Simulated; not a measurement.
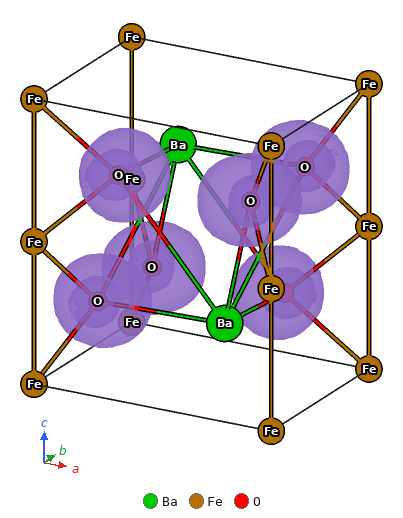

Figure 1: BaFeO3. Isosurface of the ELF at 0.75 (purple), seen slightly off an axis. Only the valence region is drawn (cores and ρ < 0.01 e/Å³ removed). Sticks mark near contacts.

Space group P6₃/mmc; a cell that goes back to a database of computed crystals (as listed there, or changed since), not necessarily the ambient phase; a generated structure, not necessarily the stable one; not relaxed (largest force 2.0 eV/Å); computed pressure about 14 GPa in this cell; the SCF solution may not be the lowest one; Hubbard U of 5.3 eV on Fe d only; the program warned that a lower state may break the symmetry and another magnetic order may lie lower; spin-polarised.

Method: DFT PBE+U, scalar-relativistic, plane waves, PAW.

In a PAW calculation such maps are meaningful between the atoms, not at the nuclei.

### What do the ELF domains correspond to?

The ELF exceeds this value in six regions wrapped around O (the valence shell of each), counted in one cell of 10 atoms. Any copies at cell faces, edges or corners count once. Profiles from the grid: Fe–O (1.89 Å): the ELF peaks at about 0.80 in the valence shell of O, 0.6 Å from its nucleus, and is about 0.25 at the midpoint; no shared electron pair shows on this line. Fe–Fe (2.41 Å): the ELF is about 0.10 at the midpoint: no shared electron pair shows on this line.

The PBE+U single point behind this (10 atoms in its input) took 11 min on one thread of Intel Xeon at 2.7 GHz, with a peak memory of 1.6 GiB. Command: `dft run input.yaml --threads 1 --pin off --max-ram 2560MiB --backend cpu --events-out ev --progress --plain --runs-dir out`. The host was shared with other jobs. The program was a development build.
